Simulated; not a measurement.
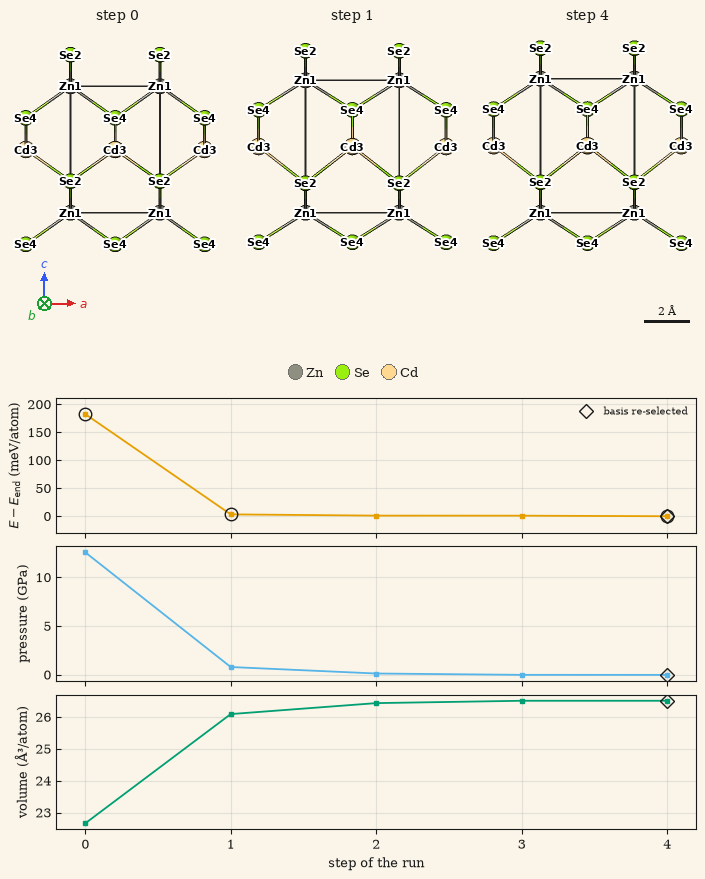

Frames of a relaxation of solid ZnCdSe$_{2}$ (a generated structure, set up in P-4m2), marked on the history of the run. A ball-and-stick model of the cell of the calculation, seen along the b axis.

All numbers below come from an electronic-structure code, DFT, PBE, plane waves, PAW. Set-up: plane-wave cutoff 420 eV; k-point mesh 6 × 6 × 4; occupations fermi dirac; smearing width 0.02 eV; no spin polarisation; cell and atoms relaxed; force threshold 0.005 eV/Å.

> What happens along the run?

After 3 accepted moves (4 points after the start) the energy has fallen by 183 meV per atom. Largest force component: 1.9 eV/Å at the start, 0.004 eV/Å at the end. Pressure: 12.57 GPa at the start and −0.01 GPa at the end. The SCF was repeated once at an unchanged geometry on a basis and grid sized afresh for the cell, which shifted the energy by 1.0 meV per atom at most. The largest moves relative to the cell, 0.14 Å, are those of Se2 and Se4. Se4 goes along +c. Zn and Cd stay in place. The volume changes by +17.0 %, with a = b 4.002 → 4.203 Å (+5.0 %), c 5.660 → 6.002 Å (+6.0 %). Some distances before and after: Cd3–Se4 2.451 → 2.665 Å, Zn1–Se2 2.451 → 2.505 Å. Among the angles between lasting bonds that change: Cd3–Se4–Cd3 109.5° → 104.1°, Se2–Cd3–Se2 109.5° → 104.1°, Zn1–Se4–Zn1 109.5° → 114.1°. The space group stays P-4m2 (No. 115). The run took of the order of 90 core-seconds on a shared host. From step 0 to 1: Se atoms move most (0.16 Å), volume +15.1 %, energy −179 meV per atom. From step 1 to 4: Se atoms move most (0.02 Å), volume +1.6 %, energy −3.3 meV per atom.

```json
{"step": "0", "E − E(0), meV/atom": "0.00", "largest force component, eV/Å": "1.8790", "pressure, GPa": "12.57", "volume, Å³/atom": "22.664", "note": ""}
{"step": "1", "E − E(0), meV/atom": "-179.29", "largest force component, eV/Å": "0.2004", "pressure, GPa": "0.80", "volume, Å³/atom": "26.091", "note": ""}
{"step": "2", "E − E(0), meV/atom": "-181.51", "largest force component, eV/Å": "0.0243", "pressure, GPa": "0.13", "volume, Å³/atom": "26.435", "note": ""}
{"step": "3", "E − E(0), meV/atom": "-181.60", "largest force component, eV/Å": "0.0027", "pressure, GPa": "-0.01", "volume, Å³/atom": "26.509", "note": ""}
{"step": "4", "E − E(0), meV/atom": "-182.61", "largest force component, eV/Å": "0.0040", "pressure, GPa": "-0.01", "volume, Å³/atom": "26.509", "note": "same geometry, new basis"}
```
